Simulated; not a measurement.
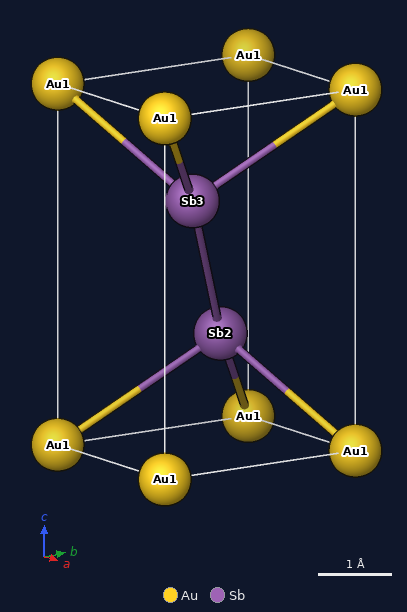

Reference structure: crystalline Sb2Au (built on the CdI2 type). Style: ball-and-stick. Shown: the cell of the calculation, slightly off an axis.

Level of theory: DFT PBE, scalar-relativistic, plane waves, PAW. Set-up: plane-wave cutoff 420 eV; k-point mesh 10 × 10 × 8; occupations gaussian; smearing width 0.05 eV; no spin polarisation.

Now this is done to it. The cell is strained by +0.7 % roughly along [1 0 −1], −0.5 % roughly along [1 3 0], −1.7 % along [3 1 2] (volume −1.5 %) and atoms are displaced by up to 0.08 Å (root mean square over those that move 0.07 Å) relative to the cell: Au1 0.08 Å roughly along [−3 −1 0], Sb3 0.07 Å along [2 2 1]. No relaxation follows.

Question: What does the calculation give for the changed structure?

Answer: The energy rises by 23.1 meV per atom. The pressure goes from 0.0 to 2.1 GPa. The principal stresses (compression positive) are 3.4 GPa along [1 2 1], 2.3 GPa roughly along [1 −1 1], 0.7 GPa along [2 1 −1]. The largest force is 0.86 eV/Å, on Au1, roughly along [3 1 1]. The forces mostly point back along the displacements (cosine −0.92). Both are metals. Among the bonded contacts that change: Au–Sb 2.820 → 2.707 to 2.915 Å, Sb–Sb 3.235 → 3.193 to 3.299 Å. The space group (tolerance 0.01 Å) goes from P-3m1 (No. 164) to P1 (No. 1).

Drawn alike, the variant:

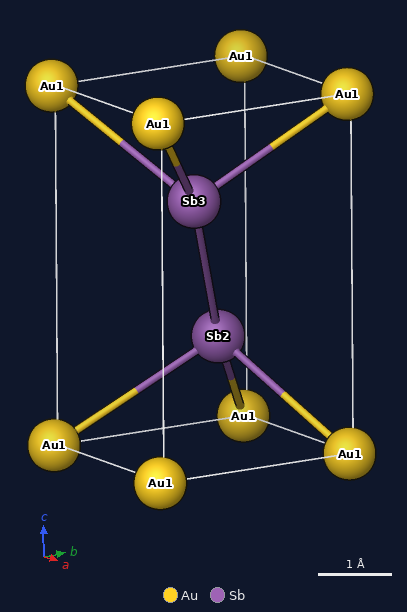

Wall-clock times with 3 atoms in the input: PBE single point, 32 s; PBE cell relaxation, 37 s. They ran on 2 threads of Arm Neoverse V2. Launch command: `dft run input.yaml --threads 2 --pin off --max-ram 2662MiB --backend cpu --events-out ev --progress --plain --runs-dir out`. The times give a sense of scale, and aren't a controlled comparison. The hosts were shared, and the program was a development build.
